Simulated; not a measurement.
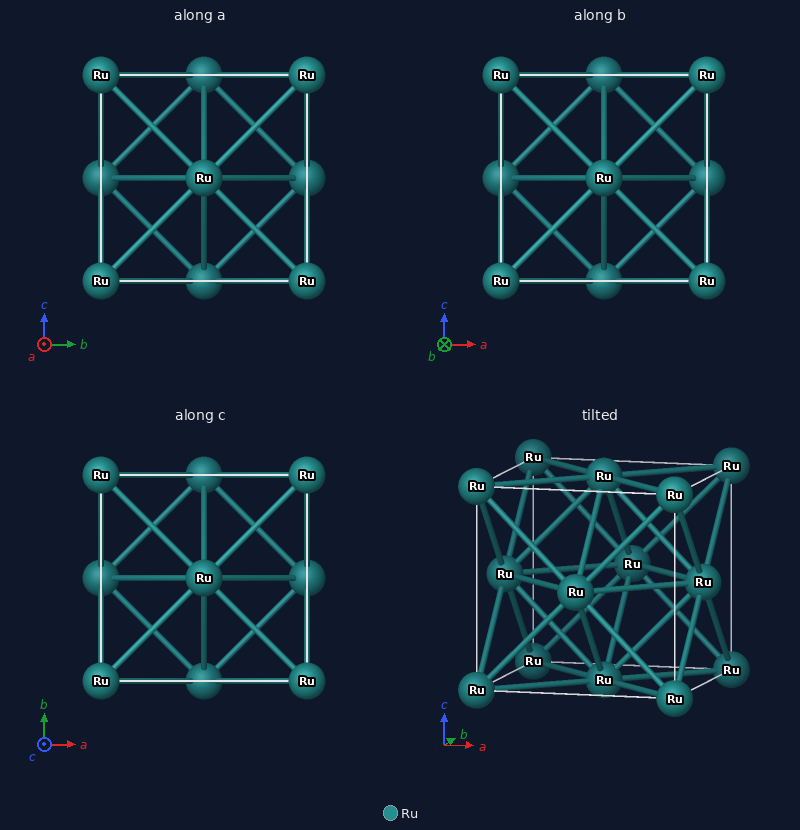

The image is a ball-and-stick drawing of a crystal, viewed along the a axis, along the b axis, along the c axis and slightly off an axis. The conventional unit cell is outlined; an atom on or near a face, edge or corner is repeated at each equivalent position.

Lattice parameters: a = 3.735 Å, b = 3.735 Å, c = 3.735 Å, α = 90.00°, β = 90.00°, γ = 90.00°. Put a along x and b in the xy plane.

Transcribe the picture into a POSCAR file.

```
Ru
1.0
     3.735    0.000    0.000
     0.000    3.735    0.000
     0.000    0.000    3.735
Ru
4
Direct
  0.0000 0.0000 0.0000
  0.0000 0.5000 0.5000
  0.5000 0.0000 0.5000
  0.5000 0.5000 0.0000
```

It goes back to a structure type filled with this element by a generator (whether the element takes this form wasn't checked). Earlier steps of the study may have refined or changed the cell and positions. The program was used for an electronic-structure calculation on it.

At this level of theory the cell isn't at rest (compressed, at 15 GPa), so its distances can differ from those at equilibrium, the more so the softer the solid.

Run time: the r2SCAN equation of state behind this took 4.3 s on one thread of Intel Xeon Platinum 8259CL (Skylake/Cascade Lake). Launch command: `dft run input.yaml --threads 1 --pin off --max-ram 3584MiB --backend cpu --events-out ev --progress --plain --runs-dir out`. The host was shared with other jobs. The program was a development build.
